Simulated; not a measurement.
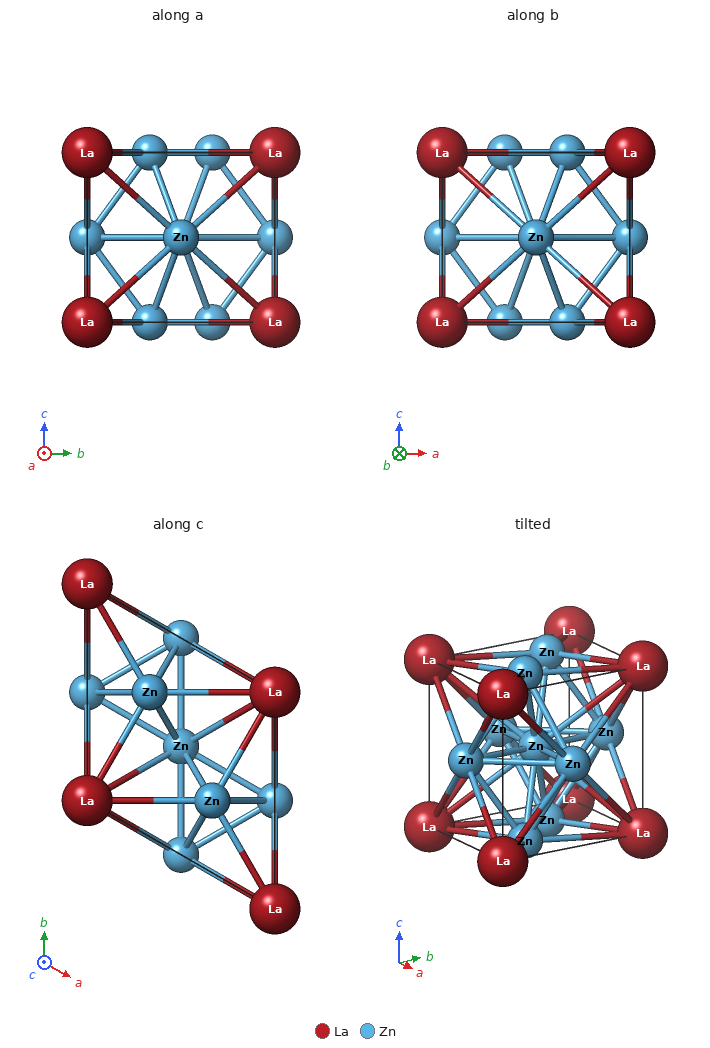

Structure drawing (ball-and-stick), viewed along the a axis, along the b axis, along the c axis and slightly off an axis. The frame is the conventional unit cell; atoms at its boundary are shown with their periodic copies.

Lattice parameters: a = 5.4631 Å, b = 5.4631 Å, c = 4.2795 Å, α = 90.000°, β = 90.000°, γ = 120.000°.

> Put the structure into a CIF with its space group and independent sites.

```cif
data_structure
_symmetry_space_group_name_H-M 'P 6/m m m'
_symmetry_Int_Tables_number 191
_cell_length_a 5.4631
_cell_length_b 5.4631
_cell_length_c 4.2795
_cell_angle_alpha 90.000
_cell_angle_beta 90.000
_cell_angle_gamma 120.000
_cell_volume 110.61
loop_
_atom_site_label
_atom_site_type_symbol
_atom_site_symmetry_multiplicity
_atom_site_Wyckoff_symbol
_atom_site_fract_x
_atom_site_fract_y
_atom_site_fract_z
_atom_site_occupancy
La1 La 1 a 0.0000 0.0000 0.0000 1
Zn1 Zn 2 c 0.3333 0.6667 0.0000 1
Zn2 Zn 3 g 0.5000 0.0000 0.5000 1
```

The model was built from a structure type filled with these elements by a generator (whether the compound takes this form wasn't checked). Earlier steps of the study, as a rule a relaxation of our own, may have changed the cell and positions, so they can lie some per cent off the listed ones. An electronic-structure calculation with the program was run on it.

Timing: the PBE single point behind this (18 atoms in its input) took 4 s of wall time on 8 threads of Arm Neoverse V1, with a peak memory of 1.5 GiB. Launch command: `dft run input.yaml --threads 8 --pin off --max-ram 14336MiB --backend cpu --events-out ev --progress --plain --runs-dir out`. The host was shared, and the program was a development build.
